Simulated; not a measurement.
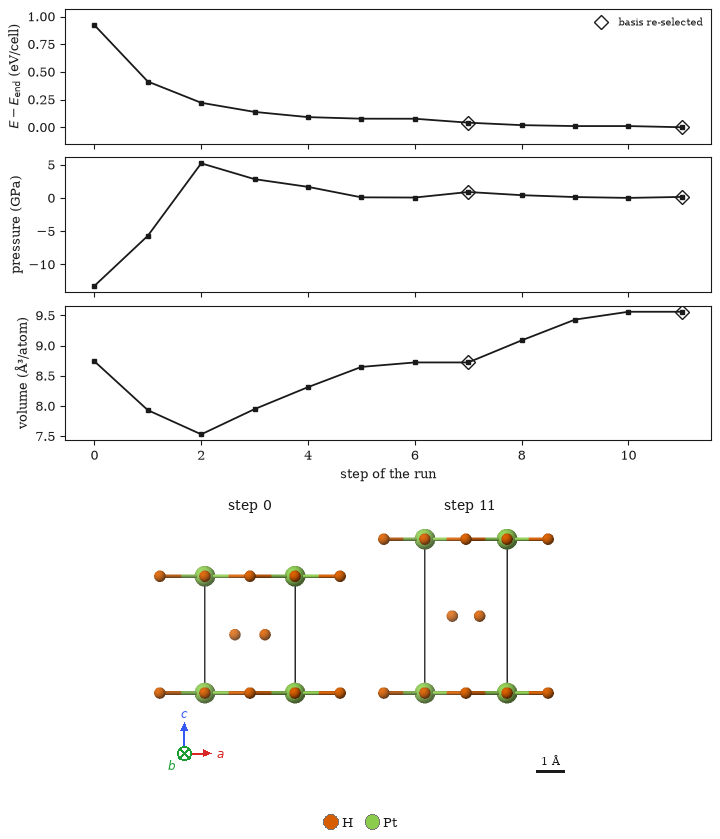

First and last geometry of a relaxation of crystalline H5Pt (a generated structure, set up in P6/mmm) (coarse preliminary run), with the history of the run. A ball-and-stick model of the cell of the calculation, seen along the b axis.

These are results of an electronic-structure code, DFT PBE, scalar-relativistic, plane waves, PAW, not measurements. Set-up: plane-wave cutoff 420 eV; k-point mesh 6 × 6 × 4; occupations gaussian; smearing width 0.1 eV; no spin polarisation; cell and atoms relaxed; force threshold 0.04 eV/Å; at most 70 steps.

Read the history and describe the run.

Answer. It converged. Over 9 accepted moves (11 points after the start) the energy falls by 0.922 eV per cell of the calculation. All forces vanish by symmetry, so only the cell relaxes. The pressure goes from −13.23 to 0.16 GPa. The SCF was repeated twice at an unchanged geometry on a basis and grid sized afresh for the cell, which shifted the energy by 35.6 meV per cell of the calculation at most. No atom moves by more than 0.005 Å relative to the cell. The drawn cell changes as follows: a = b 3.779 → 3.443 Å (−8.9 %), c 4.241 → 5.588 Å (+31.8 %); the volume changes by +9.4 %. Among the contacts that change: H–Pt 1.889 → 1.722 Å. The space group stays P6/mmm (No. 191). The run took 12 s on 1 thread of Arm Neoverse V2, on a shared host, peak memory 0.3 GiB.

Limits of the set-up: the k-point mesh may be coarse for a cell with partly filled bands.
